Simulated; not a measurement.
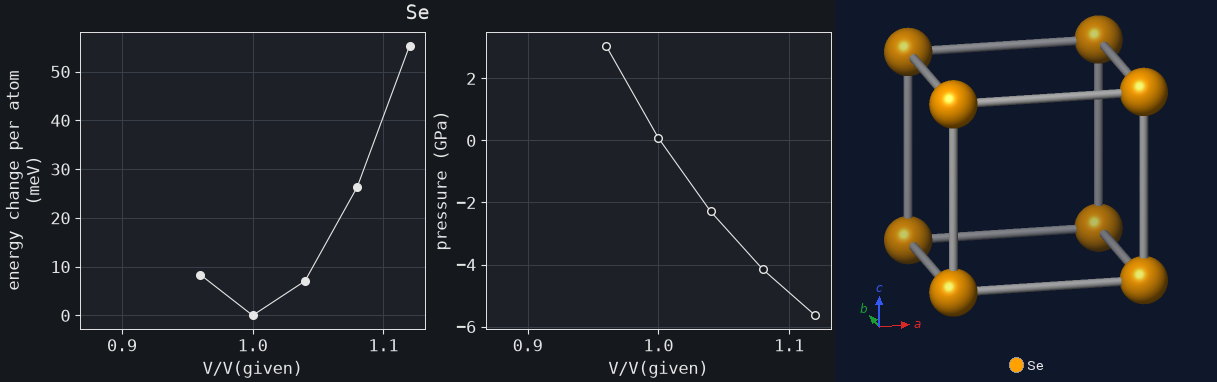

Plotted: energy change per atom and pressure against V/V(given) for Se, space group Pm-3m (No. 221). The conventional cell is drawn beside the plot.

The given structure:
```xyz
1
Lattice="2.8484 0.0000 0.0000 0.0000 2.8484 0.0000 0.0000 0.0000 2.8484" Properties=species:S:1:pos:R:3 pbc="T T T"
Se    0.0000    0.0000    0.0000
```

Method: plane-wave DFT, scalar-relativistic PAW made under PBE with cores redone for the functional, no dispersion; the given relaxed cell is scaled uniformly, energy at zero smearing counts from the unscaled cell, pressure at the given Fermi-Dirac smearing is positive in compression. Level: revPBE, no spin polarisation.

```
       setting     value
   wave cutoff    420 eV
smearing width    0.1 eV
        k mesh  12×12×12
```

V(given) is 23.11 Å³/atom.

The points at V/V(given) 0.88 and 0.92 are left out of the plot. What values does the calculation give there?

```
V/V(given)  energy change per atom (meV)  pressure (GPa)
      0.88                         87.93           11.46
      0.92                         36.01            6.78
```

Time and hardware: 7 timed runs behind this (revPBE equation of state) needed 1 to 1.5 s of wall time each (median 1.4 s), on 2 threads (processor not recorded). The program was a development build.
